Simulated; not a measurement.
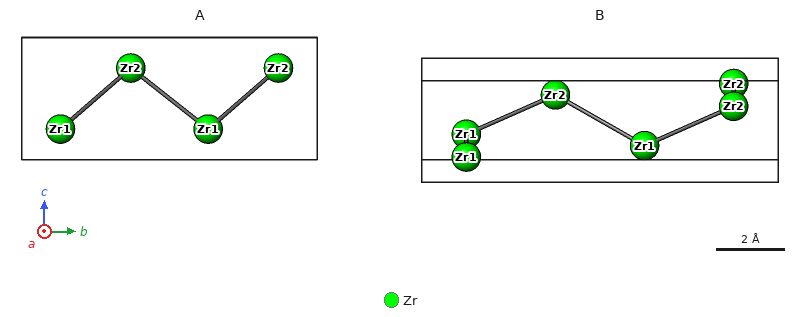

Two geometries of solid Zr (built on the Ga_15 type) (coarse preliminary run), drawn at one scale. One is the start of a relaxation, the other its converged end. A ball-and-stick model of the conventional cell (2 times the calculation's cell), seen along the a axis. Lengths and directions refer to the drawn axes.

The calculation used DFT PBE, scalar-relativistic, plane waves, PAW. (plane-wave cutoff 420 eV; k-point mesh 6 × 6 × 6; occupations gaussian; smearing width 0.1 eV; no spin polarisation; cell and atoms relaxed; force threshold 0.04 eV/Å; at most 70 steps)

Question: Which of the two is the end point?

Answer: Structure B is the relaxed one. Case: Ga type (C2/c, No. 15). The largest moves relative to the cell, 0.064 Å, are those of Zr1 and Zr2. Zr2 goes along +b. Cell: a 3.021 → 3.154 Å (+4.4 %), b 8.796 → 10.613 Å (+20.7 %), c 3.639 → 3.167 Å (−13.0 %), β 92.0° → 119.8°. Volume −4.8 %. Some distances before and after: Zr1–Zr1 4.647 → 3.169 Å, Zr1–Zr2 3.189 → 3.810 Å, Zr1–Zr1 (another image) 3.639 → 3.167 Å, Zr1–Zr2 (another image) 2.936 → 3.090 Å. Among the angles between lasting bonds that change: Zr2–Zr1–Zr2 96.0° → 61.7°, Zr2–Zr1–Zr2 100.1° → 127.2°, Zr2–Zr1–Zr2 76.6° → 61.7°. The space group (tolerance 0.01 Å) goes from C2/c (No. 15) to Fddd (No. 70). Over 12 accepted moves (15 points after the start) the energy falls by 359 meV per atom. The largest force component goes from 0.9 to 0.0011 eV/Å. Pressure: −0.19 GPa at the start and −0.07 GPa at the end. The line search rejected the trial step at point 10 of the run, counted from 0. The SCF was repeated twice at an unchanged geometry on a basis and grid sized afresh for the cell, which shifted the energy by 4.1 meV per atom at most. The run took roughly 50 core-seconds on a shared host.
